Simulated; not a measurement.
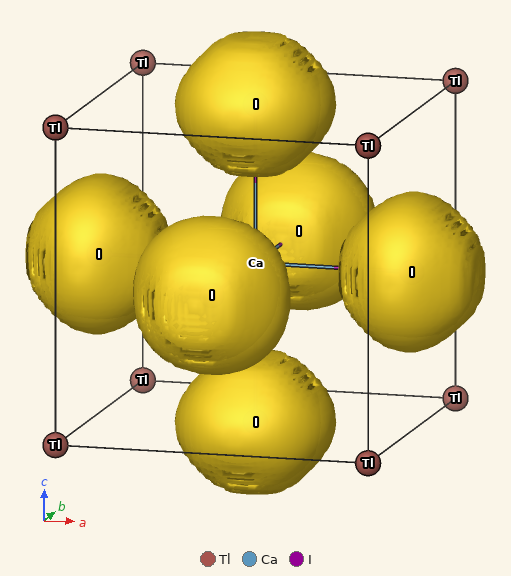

Figure 1: CaTlI$_{3}$. Isosurface of the electron localisation function at 0.75 (yellow), seen slightly off an axis. Only the valence region is drawn (cores and ρ < 0.01 e/Å³ removed). Sticks mark near contacts.

Space group Pm-3m; started from the cubic perovskite prototype, which need not be the ambient phase.

Level of theory: DFT, PBEsol, plane waves, PAW.

Core electrons are frozen (PAW), and the valence fields are smoothed inside the atomic spheres.

### Identify the bonds, lone pairs and shells in this picture.

At this value the surface marks out three regions wrapped around I (the valence shell of each), counted in one cell of 5 atoms. Regions shared between cells count once.

Values along some short contacts:
Ca–I (3.00 Å): the ELF peaks at about 0.75 in the valence shell of I, 1.3 Å from its nucleus, and falls to about 0.10 next to Ca: an ionic contact with no shared pair. Tl–I (4.24 Å): the ELF peaks at about 0.80 in the valence shell of I, 1.4 Å from its nucleus, and drops to about 0.05 between the two atoms.

Timing: the PBEsol relaxation behind this (5 atoms in its input) took 11 s of wall time on 2 threads of AMD EPYC 7R13 (Zen 3), with a peak memory of 0.72 GiB. The command was `dft run input.yaml --threads 2 --pin off --max-ram 29491MiB --backend cpu --events-out ev --progress --plain --runs-dir out`. The host was shared with other jobs. The program was a development build.
